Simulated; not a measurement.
**Phonon calculation, with input and output: YbO**

YbO (Fm-3m, 2 atoms in the cell), computed with DFT PBE, scalar-relativistic, plane waves, PAW.

The structure was built on a prototype by a generator; it need not be a known phase. The run did not end well. It belongs to a series of runs on one base structure; here: dielectric tensors at the zone centre, without U.

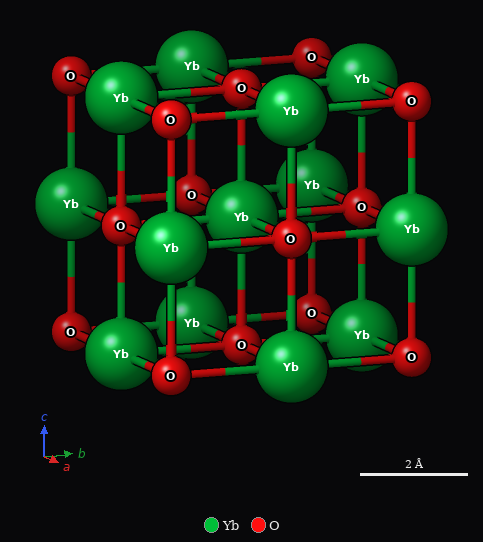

Fig. 1: The input geometry (ball-and-stick view of the cell 4 times as large as that of the calculation, set on its symmetry axes, seen slightly off an axis). An atom can appear more than once, as a periodic image. Near neighbours in the periodic cell (some may lie outside the picture): Yb has 6 O at 2.46 Å; O has 6 Yb at 2.46 Å.

The input:
```yaml
crystal:
  lattice:
    - [0.0, 2.4570314298, 2.4570314298]
    - [2.4570314298, 0.0, 2.4570314298]
    - [2.4570314298, 2.4570314298, 0.0]
  atoms:
    - { symbol: Yb, position: [0.5, 0.5, 0.5] }
    - { symbol: O, position: [0.0, 0.0, 0.0] }
basis:
  ecutwfc: 420
kpoints:
  mp_grid: { grid: [6, 6, 6] }
hamiltonian:
  xc: pbe
scf:
  occupations: { method: fixed }
output: {}
phonons:
  method: dfpt
  dielectric: true
  rigid_motions: translations
```

Hardware: 8 threads of Intel Xeon (Granite Rapids), 32 GiB of memory available, shared host.

Launched with:
```bash
dft run input.yaml --threads 8 --pin off --max-ram 14336MiB --backend cpu --events-out ev --progress --plain --runs-dir out
```

Log:
```
Engine: dft, x86_64-unknown-linux-gnu
Pseudopotentials: kind: paw
Pseudopotential: Yb, paw, valence charge 24, recommended cutoff 420 eV (normal), Yb.paw
Pseudopotential: O, paw, valence charge 6, recommended cutoff 420 eV (normal), O.paw
Functional definition: PBE
  parameter kappa = 0.804
  parameter beta = 0.06672455060314922
  exchange = pbe_x(kappa = kappa, mu = beta*pi^2/3)
  correlation = pbe_c(beta = beta)
Crystal: 2 atoms, lattice volume = 29.666 Å³
Basis set: ecut = 420 eV, 561 PW (Γ), exchange–correlation on 48×48×48 points (8 copies of the dense FFT grid, shifted against one another)
Bands: 19, of which v1, the nominal top of the filled ones, is band 15 counted from 1 (14 counted from 0)
Symmetry: 48 space group operations
k-points: 30 of 216 (irreducible under 8 space group operations, time reversal used)
Non-local potential: Yb, projectors of the file, l = 0: 3, l = 1: 2, l = 2: 2, l = 3: 3
Non-local potential: O, projectors of the file, l = 0: 2, l = 1: 2, l = 2: 1
PAW form: soft (Blöchl's): semilocal exchange-correlation on the pseudo side does not see the compensation charge
PAW one-centre angular grid: Yb, 590 points (default); XC on 64 Gauss nodes
PAW one-centre angular grid: O, 110 points (default); XC on 64 Gauss nodes
Initial density: superposition of atomic densities (neutral atoms: chi_scale 0, normalization atom), corrected by the library's trained network
Initial wavefunctions: pseudopotential atomic-orbital guess
Functional: x = pbe(κ = 0.804, μ = 0.2195149727645171), c = pbe(β = 0.06672455060314922)
SCF iter   1: F=—  HF=-14365.618276 eV  |F-HF|=—  |Δ(HF+E_count)|=         —  Δρ=8.54e-3  dr2=1.83e-2  ethr=1.77e-3  ⟨swp⟩=4.9  Hψ=2567  notcnv=0  defer=58
preconditioner: auto → none  [insulator: Δε(μ)=0.000 eV  Ē_g=11.890 eV  n_scr=14 (ndim 8)  ℏωp=36.1 eV  f_vac=0.000  ε∞_Penn≈10.2]
SCF iter   2: F=—  HF=-14365.647839 eV  |F-HF|=—  |Δ(HF+E_count)|=   2.96e-2  Δρ=3.02e-2  dr2=2.15e-1  ethr=6.11e-5  ⟨swp⟩=3.3  Hψ=1478  notcnv=0  defer=59
SCF iter   3: F=—  HF=-14365.613246 eV  |F-HF|=—  |Δ(HF+E_count)|=   3.46e-2  Δρ=3.44e-3  dr2=2.56e-3  ethr=6.11e-5  ⟨swp⟩=3.1  Hψ=1142  notcnv=0  defer=58
SCF iter   4: F=—  HF=-14365.612760 eV  |F-HF|=—  |Δ(HF+E_count)|=   4.86e-4  Δρ=1.34e-3  dr2=4.79e-4  ethr=8.55e-6  ⟨swp⟩=2.9  Hψ=1241  notcnv=0  defer=59
SCF iter   5: F=—  HF=-14365.612626 eV  |F-HF|=—  |Δ(HF+E_count)|=   1.33e-4  Δρ=1.07e-4  dr2=1.41e-6  ethr=1.60e-6  ⟨swp⟩=2.0  Hψ=934  notcnv=0  defer=49
SCF iter   6: F=—  HF=-14365.612624 eV  |F-HF|=—  |Δ(HF+E_count)|=   2.63e-6  Δρ=4.96e-5  dr2=3.09e-7  ethr=4.69e-9  ⟨swp⟩=2.4  Hψ=1052  notcnv=0  defer=16
SCF iter   7: F=—  HF=-14365.612624 eV  |F-HF|=—  |Δ(HF+E_count)|=   3.77e-9  Δρ=8.43e-6  dr2=1.05e-8  ethr=1.03e-9  ⟨swp⟩=2.6  Hψ=1088  notcnv=0  defer=17
SCF iter   8: F=—  HF=-14365.612624 eV  |F-HF|=—  |Δ(HF+E_count)|=   1.13e-8  Δρ=1.00e-5  dr2=2.05e-8  ethr=3.52e-11  ⟨swp⟩=2.0  Hψ=932  notcnv=0  defer=17
SCF iter   9: F=—  HF=-14365.612624 eV  |F-HF|=—  |Δ(HF+E_count)|=   5.42e-9  Δρ=2.60e-6  dr2=1.64e-9  ethr=3.52e-11  ⟨swp⟩=2.1  Hψ=906  notcnv=0  defer=17
SCF iter  10: F=-14365.612624 eV  HF=-14365.612624 eV  |F-HF|=3.82e-11  |Δ(HF+E_count)|=  1.46e-10  Δρ=2.82e-7  dr2=2.21e-11  ethr=1.00e-12  ⟨swp⟩=9.0  Hψ=4241  notcnv=0
WARN: a fill by count may have filled part of one level: at k-index 0 the highest filled band, 16.154826 eV, and the lowest empty band, 16.154826 eV, stand 0.000e0 eV apart, within the solve's uncertainty, 1.000e-5 eV. If they are one level, whatever splits it, however little, can move the result. A smearing (`scf.occupations.method` with a `width`) well over the split that the run's distortions make, where the deck can take one, can fill the level evenly. On an open shell (a free atom, a radical) an even fill, a smearing's or one that the run's symmetry operations hold, can lie tenths of an eV above a state that splits the level, and an energy difference taken against it is then off by as much. To look for that state on an open shell, re-run with `crystal.symmetry.detect: false`, without `crystal.symmetry.time_reversal: true` (on a non-collinear deck from a starting moment too), where the deck allows it, and compare the energies; that run can end on one of several states, or fail to converge. If the gap is true, a tighter SCF threshold (`scf.convergence.dr2_threshold`, or `saddle.dr2_threshold`, `phonons.dr2_threshold` by `fd` or `hamiltonian.hubbard.lr.dr2_threshold` where that key governs the SCF) lowers that uncertainty; where it stays it is the eigensolver's: a larger `scf.n_extra_bands` or, on support functions, `scf.eigensolver.kind: davidson` lowers it. See `scf.occupations.method`, Limitations, in the input reference
SCF 1 converged in 10 iterations: F = -14365.612624 eV  dr2 = 2.21e-11
  greatest PAW one-centre occupation: 0.996 electrons in one spin orbital (limit 2), on the Yb atom at site 0 (counted from 0), in its partial waves of l = 0
```

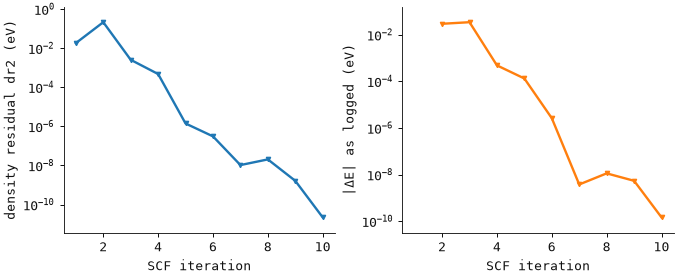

Fig. 2: Convergence of the self-consistent field: density residual dr2 and size of the energy change against the SCF iteration. The run ended after 10 iterations.

```
NSCF: frozen V_eff on 30 k-points
Step failed. What follows is not a result of the run: it is the report of the last solve that finished, which converged after 10 SCF iterations.
Free energy (F): -14365.612624 eV
Harris-Foulkes:  -14365.612624 eV  (|F-HF|=3.82e-11)
Internal energy: -14365.612624 eV  (E = F + TS)
E sigma→0 (E₀):  -14365.612624 eV
Fermi energy:    16.154826 eV
--- Per-component energies (eV) ---
  E_band       = 163.858625
  E_kinetic    = 533.315790
  E_local      = -5598.780382  (includes V_loc(G=0)·N_el)
  E_nonlocal   = 594.939286
  E_hartree    = 2425.747380
  E_xc         = -239.786537
  E_vxc        = -301.133681  (∫ρ·V_xc dr)
  E_paw        = -7510.117330  (= ΣΔE_a)
  E_vpaw       = 84.020893  (= ΣTr[D̂ρ^β])
  E_aug_tail   = 0.002423  (compensation charges beyond the density's cutoff)
  E_ewald      = -4570.933254
  E_smearing   = -0.000000  (= −TS)
  E_closure    = 0.000000  (closes the sum)
  Σ components = -14365.612624   (vs F -14365.612624, Δ=0.00e0)
--- Band table (eV; the first three rows and the last of 30) ---
  k-point 0: bands = ["-35.3610", "-7.5113", "-7.5113", "-7.5113", "-3.5057", "11.8236", "11.8236", "11.8236", "15.4391", "15.6598", "15.9536", "15.9536", "15.9536", "16.1548", "16.1548", "16.1548", "18.7107", "18.7107", "18.7107"]
  k-point 1: bands = ["-35.3498", "-7.8290", "-7.5284", "-7.5284", "-3.1593", "10.9050", "11.5278", "11.5278", "15.6566", "15.8964", "15.8964", "15.9551", "16.0119", "16.0612", "16.0612", "16.8443", "18.6286", "19.3433", "19.3433"]
  k-point 2: bands = ["-35.3272", "-8.3534", "-7.5622", "-7.5622", "-2.5750", "9.6684", "11.0031", "11.0031", "15.6887", "15.8143", "15.8143", "15.9333", "15.9539", "15.9539", "15.9580", "18.8453", "19.2933", "20.7971", "20.7971"]
  k-point 29: bands = ["-35.3012", "-8.0820", "-7.8800", "-7.8759", "-2.9643", "10.8415", "11.0982", "11.3388", "15.7340", "15.7973", "15.8396", "15.8583", "15.8896", "15.8970", "15.9818", "17.2625", "20.3028", "21.3668", "24.0440"]
End of that report.
Error: ε∞ and Z* need a gap, but bands filled by count overlap by 0.073900 eV on the k mesh, or with points off the mesh included. The figure reads 0.000000 also where such a point narrows the gap to 0.001 eV or less. If this mesh's own density or exchange is what closes the gap, use a denser `kpoints.mp_grid`. A phonon run with neither `phonons.dielectric: true` nor `phonons.dynamical_quadrupoles: true` can take another functional's tensors in `phonons.non_analytic_term`, where the input allows that key. Under `scf.occupations.method: fixed` the tensors of the counted bands are given, unless the bands meet at a point or the displacements are in a larger cell than the response's
```

What the run reported:

```tsv
quantity	value
outcome	ended with an error
space group (tolerance 0.01 Å)	Fm-3m (225)
peak memory	0.35 GiB
```

Diagnosis:

The run ended with an error: “ε∞ and Z* need a gap, but bands filled by count overlap by 0.073900 eV on the k mesh, or with points off the mesh included. The figure reads 0.000000 also where such a point narrows the gap to 0.001 eV or less. If this mesh's own density or exchange is what closes the gap, use a denser `kpoints.mp_grid` …” Notes on the run: filled and empty bands overlap.

Time and hardware: the PBE phonon run behind this lasted 0.45 s of wall time on 8 threads of Intel Xeon 6975P-C (Granite Rapids). The machine was shared, and the program was a development build.
